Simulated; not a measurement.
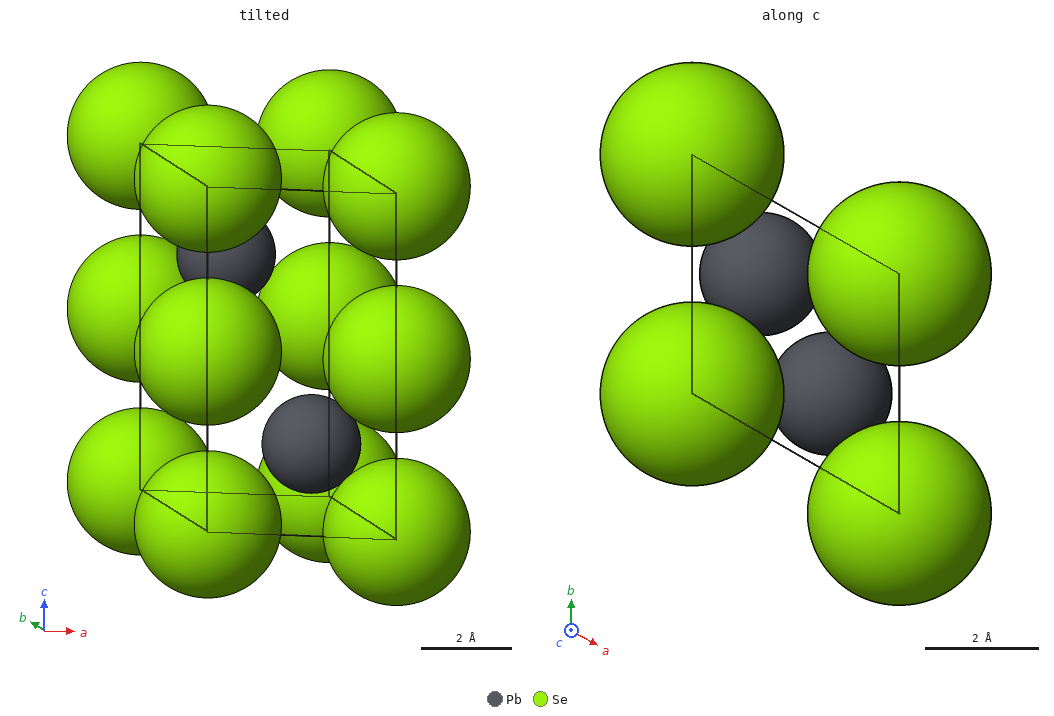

The structure above is drawn in space-filling style and viewed slightly off an axis and along the c axis. One unit cell is framed, with atoms on its boundary repeated. Cell: a = 4.26 Å, b = 4.27 Å, c = 7.93 Å, α = 90.00°, β = 90.00°, γ = 119.96°.

The model was built from a structure type filled with these elements by a generator (whether the compound takes this form wasn't checked). Earlier steps of the study may have refined or changed the cell and positions. It went into a calculation with the program.

Notes on the structure:

The stoichiometry is PbSe. Within 0.01 Å the space group is P6_3mc (No. 186), primitive hexagonal. With Z = 2, the cell contains 2 Pb, 2 Se. The Pb atoms are each bonded to six Se in a distorted trigonal prismatic arrangement at about 3.0 to 3.4 Å. Around each Se lie six Pb in a distorted octahedral arrangement at about 3.0 to 3.4 Å.

Computational set-up: unnamed code, DFT PBE, scalar-relativistic, plane waves, PAW, 420 eV cutoff, k-points about 0.21 Å⁻¹ apart, Gaussian smearing of 0.02 eV, no spin polarisation.

Predict the gap.

A semiconductor at this level, with a gap of 0.66 eV, indirect.

State the Bader charges by element.

Pb +0.84 e; Se -0.84 e.

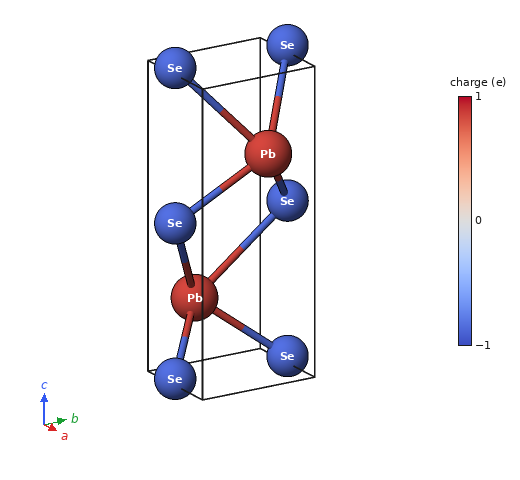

The atoms coloured by those charges. The run's cell of 4 atoms is drawn in a reduced setting, so axes and origin can differ from the first picture.

Is the structure relaxed at this level of theory?

Yes. All forces vanish to within 0.01 eV/Å. The pressure is 0.0 GPa, close to zero.

Run time: the PBE single point behind this (4 atoms in its input) took 2.8 min of wall time on one thread of Arm Neoverse V1, with a peak memory of 0.72 GiB. The command was `dft run input.yaml --threads 1 --pin off --max-ram 2048MiB --backend cpu --events-out ev --progress --plain --runs-dir out`. The host was shared with other jobs. The program was a development build.
